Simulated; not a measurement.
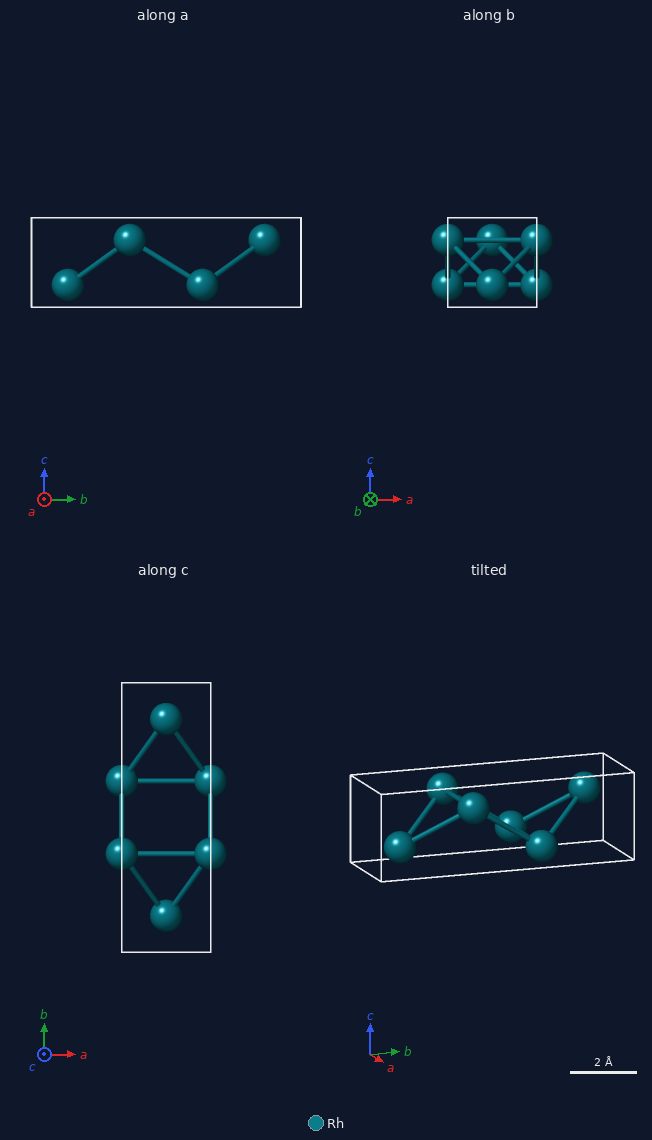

The structure above is drawn in ball-and-stick style and viewed along the a axis, along the b axis, along the c axis and slightly off an axis. Thin lines show the conventional unit cell, with boundary atoms drawn in all their periodic places.

Lattice parameters: a = 2.7291 Å, b = 8.2872 Å, c = 2.7602 Å, α = 90.000°, β = 90.000°, γ = 90.000°.

Question: Record the structure as a CIF with its space group and independent sites, with free fractional coordinates to two decimals.

Answer:
```cif
data_structure
_symmetry_space_group_name_H-M 'C m c m'
_symmetry_Int_Tables_number 63
_cell_length_a 2.7291
_cell_length_b 8.2872
_cell_length_c 2.7602
_cell_angle_alpha 90.000
_cell_angle_beta 90.000
_cell_angle_gamma 90.000
_cell_volume 62.43
loop_
_atom_site_label
_atom_site_type_symbol
_atom_site_symmetry_multiplicity
_atom_site_Wyckoff_symbol
_atom_site_fract_x
_atom_site_fract_y
_atom_site_fract_z
_atom_site_occupancy
Rh1 Rh 4 c 0.00 0.64 0.25 1
```

Origin of the cell: a structure type filled with this element by a generator (whether the element takes this form wasn't checked). Earlier steps of the study may have refined or changed the cell and positions. The program was used for an electronic-structure calculation on it.

At this level of theory the cell isn't at rest (stretched, at -24 GPa), so its distances can differ from those at equilibrium, the more so the softer the solid.

The run behind this (2 atoms in its input) took 12 s (wall time) on 2 threads (processor not recorded). The program was a development build.
